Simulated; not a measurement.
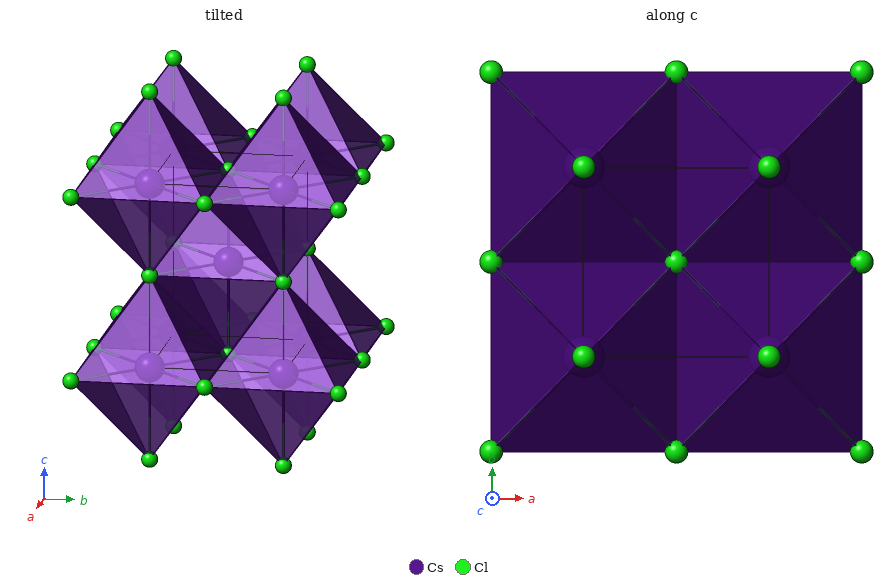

View slightly off an axis and along the c axis, drawn as a polyhedral model. The conventional unit cell is drawn as a box. Some atoms of the next cells are drawn as well.

CsCl, space group Immm (No. 71), a = 4.894 Å, b = 5.012 Å, c = 7.005 Å, α = 90.00°, β = 90.00°, γ = 90.00°. Origin of the cell: a structure type filled with these elements by a generator (whether the compound takes this form wasn't checked). The cell was then strained or its atoms displaced on purpose. A calculation with the program used it as input.

This one geometry was computed with an electronic-structure code (DFT, plane waves, PAW) at three levels of theory: r2SCAN, PBE and HSE06. It was relaxed with r2SCAN and then strained.

How does the band gap change with the level of theory?

Answer. PBE: a gap of 4.92 eV, indirect; r2SCAN: a gap of 5.48 eV, indirect; HSE06: a gap of 6.16 eV, indirect.

Collect the results in a table.

Answer.
| level | cutoff (eV) | k-mesh of the run's cell | gap (eV) | pressure (GPa) |
| --- | --- | --- | --- | --- |
| r2SCAN | 500 | 6×6×6 | 5.48 | 0.0 |
| PBE | 420 | 6×6×6 | 4.92 | 0.4 |
| HSE06 | 420 | 4×4×4 | 6.16 | 0.2 |

Gaps are taken on the k-mesh, the band path or extra points of each run.

Wall times with 2 atoms in the input: PBE single point, 1.2 s; r2SCAN single point, 3 s; HSE06 single point, 23 s. They ran on 4 threads (processor not recorded). Each time covers all that its run computed. The program was a development build.
